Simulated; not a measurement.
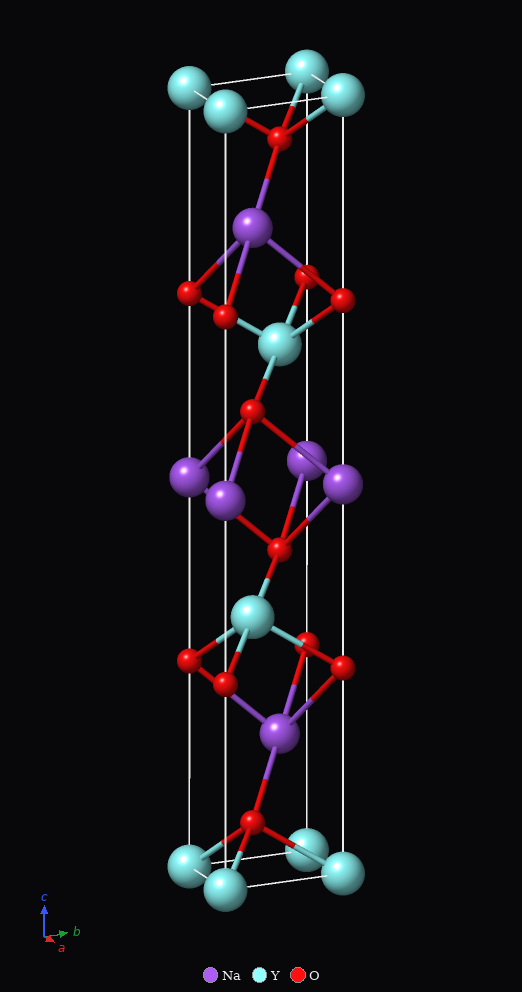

View slightly off an axis, drawn as a ball-and-stick model. Thin lines show the conventional unit cell, with boundary atoms drawn in all their periodic places. Cell: a = 3.38 Å, b = 3.38 Å, c = 16.60 Å, α = 90.00°, β = 90.00°, γ = 120.00°.

Origin: a generated cell, made by putting these elements into a known structure type (the compound may or may not exist in this form); unrelaxed. A calculation with the program used it as input.

Question: Characterise what is shown.

Answer: It has the composition NaYO$_{2}$. Its lattice is rhombohedral (trigonal R), its space group R-3m (No. 166). The structure type is α-NaFeO₂ type. Cell content: 3 Na, 3 Y, 6 O, that is 3 formula units. Each Na atom is coordinated by six O in a distorted octahedral arrangement at about 2.5 Å. Y sits among six O in a distorted octahedral arrangement at about 2.3 Å. O is coordinated by three Na and three Y in a distorted octahedral arrangement (about 2.5 Å to Na, 2.3 Å to Y). With all bonds counted the structure is a three-dimensional framework. Leaving out the bonds to Na, what remains is YO2 layers parallel to (001).

Theory: DFT, PAW plane waves, HSE06. Numerical settings: a kinetic-energy cutoff of 420 eV, k-points about 0.57 Å⁻¹ apart, Fermi-Dirac smearing of 0.14 eV, no spin polarisation.

Question: What does the calculation say: metal or gapped?

Answer: An insulator at this level, with a gap of 6.01 eV on the k-mesh.

Question: Predict the Bader charges.

Answer: Na +0.86 e; Y +2.17 e; O -1.52 e.

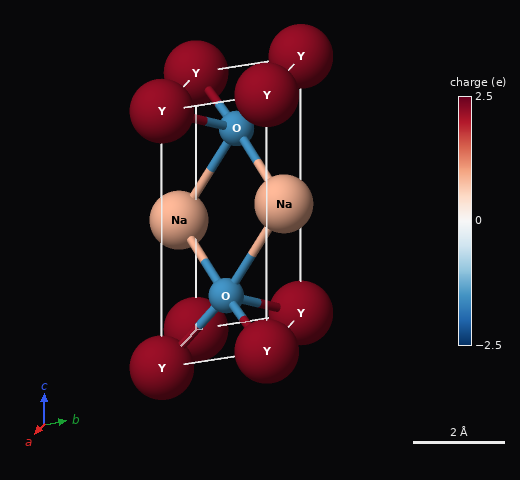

The atoms coloured by those charges. The run's cell of 4 atoms is drawn, so axes and origin can differ from the first picture.

Question: Is the structure in equilibrium?

Answer: No. The largest force is 0.25 eV/Å, on O. The pressure is 1.7 GPa, so the cell would expand.

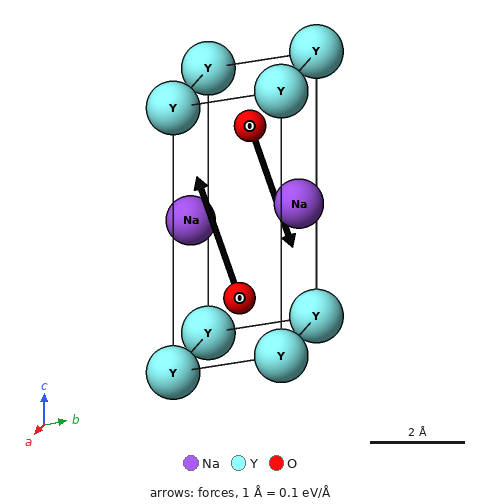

The forces as arrows. The run's cell of 4 atoms is drawn, so axes and origin can differ from the first picture.

Time and hardware: the run behind this (4 atoms in its input) took 23 s on 2 threads (processor not recorded). The program was a development build.
